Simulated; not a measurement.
## Geometry relaxation, with input and output: Rh (part 2 of 2)

The same run, continued: Rh (Fm-3m, 1 atom in the cell); DFT, PBE, plane waves, PAW, spin-polarised; cutoff 420 eV, 19×19×19 k-mesh, Fermi–Dirac smearing of 0.1 eV, collinear spins. The structure was built on a prototype by a generator; it need not be a known phase.

Geometry of the input (Å; fractional positions):
```
0.0000  1.9152  1.9152
1.9152  0.0000  1.9152
1.9152  1.9152  0.0000
Rh 0.0000  0.0000  0.0000
```

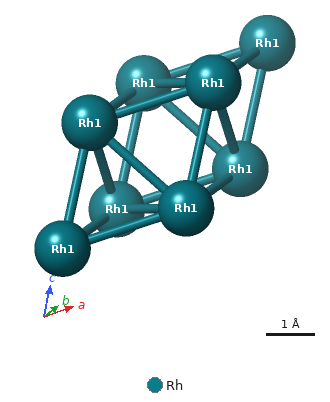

The geometry at step 1 of the log (ball-and-stick view of the cell of the calculation, seen slightly off an axis; atoms are numbered from 1 in the order of the input).

## Output, continued
```
SCF iter   1: F=—  HF=-6402.912019 eV  |F-HF|=—  |Δ(HF+E_count)|=         —  Δρ=2.40e-4 (↑2.24e-4 ↓2.40e-4)  dr2=1.74e-5  dr2_m=2.89e-6  M=-0.004 μB ∫|m|=0.004 μB  β_m=0.65  ethr=1.02e-7  ⟨swp⟩=2.3  Hψ=39139  notcnv=0
preconditioner: auto → none  [metal: Δε(μ)=0.001 eV  Ē_g=15.767 eV  σ=0.100 eV  W_gap=0.00  n_scr=0 (ndim 8)  ℏωp=29.7 eV  f_vac=0.000  D(μ)=1.41/eV (n_scr^D=14)]
SCF iter   2: F=—  HF=-6402.912016 eV  |F-HF|=—  |Δ(HF+E_count)|=   2.85e-6  Δρ=2.45e-4 (↑1.50e-4 ↓2.45e-4)  dr2=8.01e-6  dr2_m=2.89e-6  M=-0.002 μB ∫|m|=0.002 μB  β_m=0.38  ethr=1.02e-7  ⟨swp⟩=2.2  Hψ=9198  notcnv=0
SCF iter   3: F=—  HF=-6402.912013 eV  |F-HF|=—  |Δ(HF+E_count)|=   2.43e-6  Δρ=1.32e-4 (↑1.32e-4 ↓1.30e-4)  dr2=2.02e-7  dr2_m=2.07e-6  M=-0.002 μB ∫|m|=0.002 μB  β_m=0.69  ethr=4.71e-8  ⟨swp⟩=2.7  Hψ=9196  notcnv=0
SCF iter   4: F=—  HF=-6402.912018 eV  |F-HF|=—  |Δ(HF+E_count)|=   4.29e-6  Δρ=1.02e-4 (↑6.66e-5 ↓1.02e-4)  dr2=2.84e-7  dr2_m=8.92e-7  M=-0.001 μB ∫|m|=0.001 μB  β_m=0.84  ethr=1.19e-9  ⟨swp⟩=2.0  Hψ=9720  notcnv=0
SCF iter   5: F=—  HF=-6402.912019 eV  |F-HF|=—  |Δ(HF+E_count)|=   9.47e-7  Δρ=9.06e-6 (↑2.47e-6 ↓9.06e-6)  dr2=1.25e-8  dr2_m=2.68e-9  M=-0.000 μB ∫|m|=0.000 μB  β_m=0.92  ethr=1.19e-9  ⟨swp⟩=2.0  Hψ=9367  notcnv=0
iter 6 did not close the SCF: its close was put off for a magnetic moment that had not settled (scf_convergence_deferred on its scf_iter line)
SCF iter   6: F=-6402.912019 eV  HF=-6402.912019 eV  |F-HF|=2.81e-8  |Δ(HF+E_count)|=   7.83e-8  Δρ=9.26e-6 (↑7.22e-6 ↓9.26e-6)  dr2=3.81e-8  dr2_m=1.75e-10  M=-0.000 μB ∫|m|=0.000 μB  β_m=0.96  ethr=7.33e-11  ⟨swp⟩=4.5  Hψ=28799  notcnv=0
SCF iter   7: F=-6402.912019 eV  HF=-6402.912019 eV  |F-HF|=1.32e-10  |Δ(HF+E_count)|=   1.07e-8  Δρ=6.42e-7 (↑5.74e-7 ↓6.42e-7)  dr2=1.82e-10  dr2_m=4.02e-12  M=-0.000 μB ∫|m|=0.000 μB  ethr=7.33e-11  ⟨swp⟩=4.2  Hψ=28248  notcnv=0
the starting moments were not kept: the SCF closed with an absolute magnetisation of 2.4e-6 μB, where they sum to 3 μB in size (1 site). That is at most 0.1 of that sum. Measured as dr2_m measures the in/out step, that magnetisation stands 2.5e-12 eV from none, at or under the dr2_threshold of 1.0e-7 eV: it is no larger than a step whose dr2_m would equal this threshold.
SCF 2 converged in 7 iterations: F = -6402.912019 eV  dr2 = 1.82e-10
relax step   2: F+E_penalty+E_count = -6402.91201879 eV  Δ(F+E_penalty+E_count) = +1.645e-5 eV  max|allowed force component| = 0.000e0 eV/Å  Δτ_max = 0.0000 Å  P = -0.255 GPa  Ω = 14.081 Å³  energy of the carried Pulay correction = -2.128e-5 eV  (7 SCF iters, dr2 threshold 1.00e-7 eV, accepted)
Crystal: 1 atoms, lattice volume = 14.067 Å³
iter 1 solved again at ethr=2.13e-8 eV; its pass at ethr=3.10e-3 eV (dr2=3.62e-6 eV) is discarded
SCF iter   1: F=—  HF=-6402.912040 eV  |F-HF|=—  |Δ(HF+E_count)|=         —  Δρ=1.09e-4 (↑1.02e-4 ↓1.09e-4)  dr2=3.61e-6  dr2_m=5.94e-7  M=0.002 μB ∫|m|=0.002 μB  β_m=0.65  ethr=2.13e-8  ⟨swp⟩=2.2  Hψ=38937  notcnv=0
preconditioner: auto → none  [metal: Δε(μ)=0.004 eV  Ē_g=15.774 eV  σ=0.100 eV  W_gap=0.01  n_scr=0 (ndim 8)  ℏωp=29.7 eV  f_vac=0.000  D(μ)=1.40/eV (n_scr^D=14)]
SCF iter   2: F=—  HF=-6402.912039 eV  |F-HF|=—  |Δ(HF+E_count)|=   6.07e-7  Δρ=1.11e-4 (↑6.83e-5 ↓1.11e-4)  dr2=1.66e-6  dr2_m=5.92e-7  M=0.001 μB ∫|m|=0.001 μB  β_m=0.38  ethr=2.13e-8  ⟨swp⟩=2.2  Hψ=9199  notcnv=0
SCF iter   3: F=—  HF=-6402.912039 eV  |F-HF|=—  |Δ(HF+E_count)|=   5.06e-7  Δρ=6.00e-5 (↑6.00e-5 ↓5.88e-5)  dr2=4.15e-8  dr2_m=4.26e-7  M=0.001 μB ∫|m|=0.001 μB  β_m=0.69  ethr=9.74e-9  ⟨swp⟩=2.6  Hψ=9189  notcnv=0
SCF iter   4: F=—  HF=-6402.912040 eV  |F-HF|=—  |Δ(HF+E_count)|=   8.76e-7  Δρ=4.61e-5 (↑3.01e-5 ↓4.61e-5)  dr2=5.75e-8  dr2_m=1.81e-7  M=0.000 μB ∫|m|=0.000 μB  β_m=0.84  ethr=2.44e-10  ⟨swp⟩=2.0  Hψ=9722  notcnv=0
SCF iter   5: F=—  HF=-6402.912040 eV  |F-HF|=—  |Δ(HF+E_count)|=   1.91e-7  Δρ=4.04e-6 (↑1.11e-6 ↓4.04e-6)  dr2=2.51e-9  dr2_m=5.25e-10  M=0.000 μB ∫|m|=0.000 μB  β_m=0.92  ethr=2.44e-10  ⟨swp⟩=2.0  Hψ=9353  notcnv=0
iter 6 did not close the SCF: its close was put off for a magnetic moment that had not settled (scf_convergence_deferred on its scf_iter line)
SCF iter   6: F=-6402.912040 eV  HF=-6402.912040 eV  |F-HF|=5.69e-9  |Δ(HF+E_count)|=   1.58e-8  Δρ=4.16e-6 (↑3.25e-6 ↓4.16e-6)  dr2=7.70e-9  dr2_m=3.51e-11  M=0.000 μB ∫|m|=0.000 μB  β_m=0.96  ethr=1.48e-11  ⟨swp⟩=4.1  Hψ=27491  notcnv=0
SCF iter   7: F=-6402.912040 eV  HF=-6402.912040 eV  |F-HF|=2.55e-11  |Δ(HF+E_count)|=   2.16e-9  Δρ=2.85e-7 (↑2.56e-7 ↓2.85e-7)  dr2=3.59e-11  dr2_m=8.03e-13  M=0.000 μB ∫|m|=0.000 μB  ethr=1.48e-11  ⟨swp⟩=3.9  Hψ=27769  notcnv=0
the starting moments were not kept: the SCF closed with an absolute magnetisation of 1.0e-6 μB, where they sum to 3 μB in size (1 site). That is at most 0.1 of that sum. Measured as dr2_m measures the in/out step, that magnetisation stands 4.7e-13 eV from none, at or under the dr2_threshold of 1.0e-7 eV: it is no larger than a step whose dr2_m would equal this threshold.
SCF 3 converged in 7 iterations: F = -6402.912040 eV  dr2 = 3.59e-11
relax step   3: F+E_penalty+E_count = -6402.91203976 eV  Δ(F+E_penalty+E_count) = -2.097e-5 eV  max|allowed force component| = 0.000e0 eV/Å  Δτ_max = 0.0000 Å  P = -0.001 GPa  Ω = 14.067 Å³  energy of the carried Pulay correction = -1.161e-5 eV  (7 SCF iters, dr2 threshold 1.00e-7 eV, accepted)
Initial wavefunctions: pseudopotential atomic-orbital guess (no wavefunctions were taken with the density)
iter 1 solved again at ethr=1.55e-8 eV; its pass at ethr=3.10e-3 eV (dr2=2.64e-6 eV) is discarded
SCF iter   1: F=—  HF=-6402.911998 eV  |F-HF|=—  |Δ(HF+E_count)|=         —  Δρ=2.00e-4 (↑2.00e-4 ↓2.00e-4)  dr2=4.60e-7  dr2_m=1.14e-12  M=0.000 μB ∫|m|=0.000 μB  β_m=0.65  ethr=1.55e-8  ⟨swp⟩=3.1  Hψ=51393  notcnv=0
preconditioner: auto → none  [metal: Δε(μ)=0.007 eV  Ē_g=15.775 eV  σ=0.100 eV  W_gap=0.02  n_scr=0 (ndim 8)  ℏωp=29.7 eV  f_vac=0.000  D(μ)=1.40/eV (n_scr^D=14)]
SCF iter   2: F=—  HF=-6402.912043 eV  |F-HF|=—  |Δ(HF+E_count)|=   4.53e-5  Δρ=6.98e-5 (↑6.98e-5 ↓6.98e-5)  dr2=5.64e-8  dr2_m=3.40e-13  M=0.000 μB ∫|m|=0.000 μB  β_m=0.65  ethr=2.70e-9  ⟨swp⟩=1.0  Hψ=6160  notcnv=0
SCF iter   3: F=—  HF=-6402.912050 eV  |F-HF|=—  |Δ(HF+E_count)|=   6.20e-6  Δρ=4.93e-7 (↑4.93e-7 ↓4.75e-7)  dr2=1.08e-10  dr2_m=2.91e-14  M=0.000 μB ∫|m|=0.000 μB  β_m=0.56  ethr=3.32e-10  ⟨swp⟩=1.0  Hψ=6160  notcnv=0
SCF iter   4: F=—  HF=-6402.912050 eV  |F-HF|=—  |Δ(HF+E_count)|=   4.81e-8  Δρ=1.55e-7 (↑1.55e-7 ↓1.51e-7)  dr2=4.38e-12  dr2_m=2.05e-14  M=0.000 μB ∫|m|=0.000 μB  β_m=0.69  ethr=1.00e-12  ⟨swp⟩=2.2  Hψ=8654  notcnv=0
SCF iter   5: F=—  HF=-6402.912050 eV  |F-HF|=—  |Δ(HF+E_count)|=  2.64e-11  Δρ=6.35e-8 (↑6.35e-8 ↓5.91e-8)  dr2=1.65e-12  dr2_m=2.31e-15  M=0.000 μB ∫|m|=0.000 μB  β_m=0.85  ethr=1.00e-12  ⟨swp⟩=1.0  Hψ=6160  notcnv=0
SCF iter   6: F=-6402.912050 eV  HF=-6402.912050 eV  |F-HF|=1.82e-12  |Δ(HF+E_count)|=  1.18e-11  Δρ=5.22e-8 (↑5.20e-8 ↓5.22e-8)  dr2=1.51e-12  dr2_m=5.65e-18  M=-0.000 μB ∫|m|=0.000 μB  ethr=1.00e-12  ⟨swp⟩=3.0  Hψ=20658  notcnv=0
the starting moments were not kept: the SCF closed with an absolute magnetisation of 3.5e-9 μB, where they sum to 3 μB in size (1 site). That is at most 0.1 of that sum. Measured as dr2_m measures the in/out step, that magnetisation stands 7.1e-18 eV from none, at or under the dr2_threshold of 1.0e-11 eV: it is no larger than a step whose dr2_m would equal this threshold.
SCF 4 converged in 6 iterations: F = -6402.912050 eV  dr2 = 1.51e-12
relax step   4: F+E_penalty+E_count = -6402.91204958 eV  Δ(F+E_penalty+E_count) = -9.812e-6 eV  max|allowed force component| = 0.000e0 eV/Å  Δτ_max = 0.0000 Å  P = -0.001 GPa  Ω = 14.067 Å³  stress off target by 1.01e-3 GPa  SCF on the basis re-selected at this cell (its energy is not comparable with the rows above)  (6 SCF iters)
basis re-selected at this cell: Δ(F+E_penalty+E_count) = -9.812e-6 eV, ΔP = -0.000 GPa vs the last step (what re-selecting the basis moved, of the pressure what is left beyond the Pulay correction that the steps carried, after the strain that the cell walked since its last selection, with what the two solves' SCF thresholds leave and, on support functions, any second-order correction that the steps lacked; it is no measure of the basis error at this ecutwfc). This SCF's stress stands 1.01e-3 GPa from its target on what of the cell is left free (relax.cell.stress_tol is 5.00e-2 GPa) and its largest allowed force component is 0.00e0 eV/Å (relax.f_tol is 5.00e-3 eV/Å): within both
SCF converged after 6 iterations
Magnetization: -0.0000 μB (8.5000 up, 8.5000 down)
Absolute magnetization: 0.0000 μB (∫|ρ↑−ρ↓|, with the PAW one-centre terms)
Spin contamination: 0.0000 ħ² per cell (⟨S²⟩ above its minimum at these occupations)
Per-site moments (μB) at R_I (Å): [(-3.3723622528414477e-9, 1.1177086561260003)]
Free energy (F): -6402.912050 eV
Harris-Foulkes:  -6402.912050 eV  (|F-HF|=1.82e-12)
Internal energy: -6402.865736 eV  (E = F + TS)
E sigma→0 (E₀):  -6402.888893 eV
Entropy (-TS):   -0.046313 eV (-46.313 meV/atom)
Fermi energy:    21.733451 eV
--- Per-component energies (eV) ---
  E_band       = -94.742901
  E_kinetic    = 572.784480
  E_local      = -1591.343003  (includes V_loc(G=0)·N_el)
  E_nonlocal   = 354.566476
  E_hartree    = 559.315524
  E_xc         = -221.743605
  E_vxc        = -278.357767  (∫ρ·V_xc dr)
  E_paw        = -3586.865435  (= ΣΔE_a)
  E_vpaw       = -271.025030  (= ΣTr[D̂ρ^β])
  E_aug_tail   = 0.000839  (compensation charges beyond the density's cutoff)
  E_ewald      = -2489.581012
  E_smearing   = -0.046313  (= −TS)
  E_closure    = 0.000000  (closes the sum)
  Σ components = -6402.912050   (vs F -6402.912050, Δ=0.00e0)
--- Forces (eV/Å), atoms counted from 1 ---
  atom   1  Rh    -0.00000000    -0.00000000    -0.00000000
  max |Σ_I F_I| component: 4.11e-32 eV/Å
--- Stress (GPa, compression-positive) ---
       -0.001008      -0.000000      -0.000000
       -0.000000      -0.001008      -0.000000
       -0.000000      -0.000000      -0.001008
  P = ⅓ Tr σ = -0.0010 GPa (-0.010 kbar)
--- Band table (eV; the first three rows and the last of 440) ---
  k-point 0 ↑: bands = ["-57.0651", "-24.5621", "-24.5621", "-24.5621", "13.9464", "18.7717", "18.7717", "18.7717", "20.7833", "20.7833", "37.5656", "42.7789", "42.7789", "42.7789"]
  k-point 1 ↑: bands = ["-57.0624", "-24.5810", "-24.5647", "-24.5647", "14.0560", "18.7237", "18.8144", "18.8144", "20.7596", "20.7596", "37.7193", "42.1837", "42.9343", "42.9343"]
  k-point 2 ↑: bands = ["-57.0544", "-24.6356", "-24.5721", "-24.5721", "14.3724", "18.6011", "18.9280", "18.9280", "20.7066", "20.7066", "38.1340", "40.8945", "43.3881", "43.3881"]
  k-point 219 ↓: bands = ["-56.9295", "-25.0221", "-24.9961", "-24.8131", "16.9035", "17.8572", "18.2863", "20.6030", "22.6503", "30.9194", "31.0639", "33.0312", "34.4321", "46.4081"]
--- Relaxed structure (3 steps of the walk, 3 accepted, 1 SCFs on fresh bases) ---
  F+E_penalty+E_count = -6402.91204958 eV   max|allowed force component| = 0.000e0 eV/Å   (the final SCF, on the basis selected at the relaxed cell)
  cell:  # Å, volume = 14.0669 Å³
    - [-3.8215290246716945e-35, 1.9159742306366008, 1.9159742306366008]
    - [1.9159742306366008, -1.2738430082238982e-35, 1.9159742306366008]
    - [1.9159742306366008, 1.9159742306366008, 4.076297626316472e-34]
  atoms:
    - { symbol: Rh, position: [0.0, 0.0, 0.0] }
```

## File v_z.tsv
```
# z_ang	v_es[eV]	v_tot_up[eV]	v_tot_dn[eV]
# format = dft-planar-average/11
# xc	pbe
# density_cutoff_ev	1680
# datasets	Rh=:simpson_from_first_knot:soft
# lattice	-0.000000000	1.915974231	1.915974231
# lattice	1.915974231	-0.000000000	1.915974231
# lattice	1.915974231	1.915974231	0.000000000
# sites	1
# site	45	0.000000000	0.000000000	0.000000000
0.000000	-4.069886e0	-2.075759e1	-2.075759e1
0.135480	-3.431276e0	-1.997651e1	-1.997651e1
0.270960	-1.570366e0	-1.770056e1	-1.770056e1
0.406440	1.355333e0	-1.411763e1	-1.411763e1
0.541919	5.092142e0	-9.535490e0	-9.535490e0
0.677399	9.268190e0	-4.407409e0	-4.407409e0
0.812879	1.339332e1	6.809845e-1	6.809845e-1
0.948359	1.693298e1	5.083343e0	5.083343e0
1.083839	1.946246e1	8.273411e0	8.273411e0
1.219319	2.083121e1	1.005127e1	1.005127e1
1.354798	2.122397e1	1.058333e1	1.058333e1
1.490278	2.083121e1	1.005127e1	1.005127e1
1.625758	1.946246e1	8.273411e0	8.273411e0
1.761238	1.693298e1	5.083343e0	5.083343e0
1.896718	1.339332e1	6.809845e-1	6.809845e-1
2.032198	9.268190e0	-4.407409e0	-4.407409e0
2.167677	5.092142e0	-9.535490e0	-9.535490e0
2.303157	1.355333e0	-1.411763e1	-1.411763e1
2.438637	-1.570366e0	-1.770056e1	-1.770056e1
2.574117	-3.431276e0	-1.997651e1	-1.997651e1
```

## Trajectory as extended XYZ (Å, eV, eV/Å), 4 frames, from step=1 to step=4
```
1
Lattice="0.0000 1.9152 1.9152 1.9152 0.0000 1.9152 1.9152 1.9152 0.0000" Properties=species:S:1:pos:R:3:forces:R:3 step=1 energy=-6402.91204 pressure_GPa=0.31
Rh    0.0000    0.0000    0.0000    0.0000   0.0000   0.0000
1
Lattice="0.0000 1.9166 1.9166 1.9166 0.0000 1.9166 1.9166 1.9166 0.0000" Properties=species:S:1:pos:R:3:forces:R:3 step=2 energy=-6402.91202 pressure_GPa=-0.26
Rh    0.0000    0.0000    0.0000    0.0000   0.0000   0.0000
1
Lattice="0.0000 1.9160 1.9160 1.9160 0.0000 1.9160 1.9160 1.9160 0.0000" Properties=species:S:1:pos:R:3:forces:R:3 step=3 energy=-6402.91204 pressure_GPa=-0.00
Rh    0.0000    0.0000    0.0000    0.0000   0.0000   0.0000
1
Lattice="0.0000 1.9160 1.9160 1.9160 0.0000 1.9160 1.9160 1.9160 0.0000" Properties=species:S:1:pos:R:3:forces:R:3 step=4 energy=-6402.91205 pressure_GPa=-0.00
Rh    0.0000    0.0000    0.0000    0.0000   0.0000   0.0000
```

## Key numbers

```json
{"quantity": "outcome", "value": "converged"}
{"quantity": "space group (tolerance 0.01 Å)", "value": "Fm-3m (225)"}
{"quantity": "electrons treated", "value": "17"}
{"quantity": "free energy", "value": "−6402.9120 eV"}
{"quantity": "Fermi energy", "value": "21.733 eV"}
{"quantity": "net moment of the cell", "value": "0.00 μB"}
{"quantity": "integrated absolute moment", "value": "0.00 μB"}
{"quantity": "pressure", "value": "0.00 GPa"}
{"quantity": "final volume", "value": "14.07 Å³"}
{"quantity": "largest force (length of the vector) at the end", "value": "under 0.001 eV/Å"}
{"quantity": "final cell", "value": "a = 2.710 Å, b = 2.710 Å, c = 2.710 Å, α = 60.00°, β = 60.00°, γ = 60.00°"}
{"quantity": "hardware", "value": "3 threads of Intel Xeon @ 2.90GHz (Ice Lake), 12 GiB of memory available, shared host"}
{"quantity": "wall time", "value": "8.6 s (CPU time 18 s)"}
{"quantity": "peak memory", "value": "0.41 GiB"}
```

## Remarks

Settings noted for this run: magnetization = {"spin_polarized": true}. Warnings of the run: starting moments were lost or changed.
